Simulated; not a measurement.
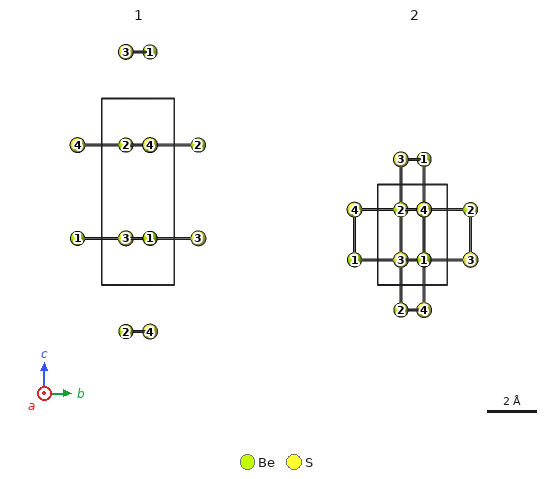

Two geometries of crystalline BeS (built on the h-MgO (five-fold) type), drawn at one scale. One is the start of a relaxation, the other its converged end. Style: ball-and-stick. Shown: the cell of the calculation, along the a axis.

The calculation used an electronic-structure code, DFT, PBE, plane waves, PAW. Settings: plane-wave cutoff 420 eV; k-point mesh 12 × 12 × 6; occupations fermi dirac; smearing width 0.02 eV; no spin polarisation; cell and atoms relaxed; force threshold 0.005 eV/Å.

Question: Which geometry has the lower energy?

Answer: Structure 1 is the relaxed one. The atoms keep their places relative to the cell (all moves are under 0.005 Å). The volume changes by +101.5 %, with a = b 3.321 → 3.460 Å (+4.2 %), c 4.151 → 7.704 Å (+85.6 %). Some distances before and after: Be1–S4 2.076 → 3.852 Å, S3–S4 2.826 → 4.339 Å, Be1–S3 1.917 → 1.998 Å. Near contacts open: Be1–S4 (2.08 → 3.85 Å), Be2–S3 (2.08 → 3.85 Å). The space group stays P6_3/mmc (No. 194). After 23 accepted moves (27 points after the start) the energy has fallen by 963 meV per atom. All forces vanish by symmetry, so only the cell relaxes. The pressure goes from 71.41 to 0.00 GPa. The line search rejected the trial step at point 10 of the run, counted from 0. The SCF was repeated 3 times at an unchanged geometry on a basis and grid sized afresh for the cell, which shifted the energy by 26.2 meV per atom at most.

The PBE relaxation behind this (4 atoms in its input) took 1.8 min (wall time) on 2 threads of AMD EPYC (Zen 3), with a peak memory of 0.41 GiB. Command: `dft run input.yaml --threads 2 --pin off --max-ram 2211MiB --backend cpu --events-out ev --progress --plain --runs-dir out`. The host was shared, and the program was a development build.
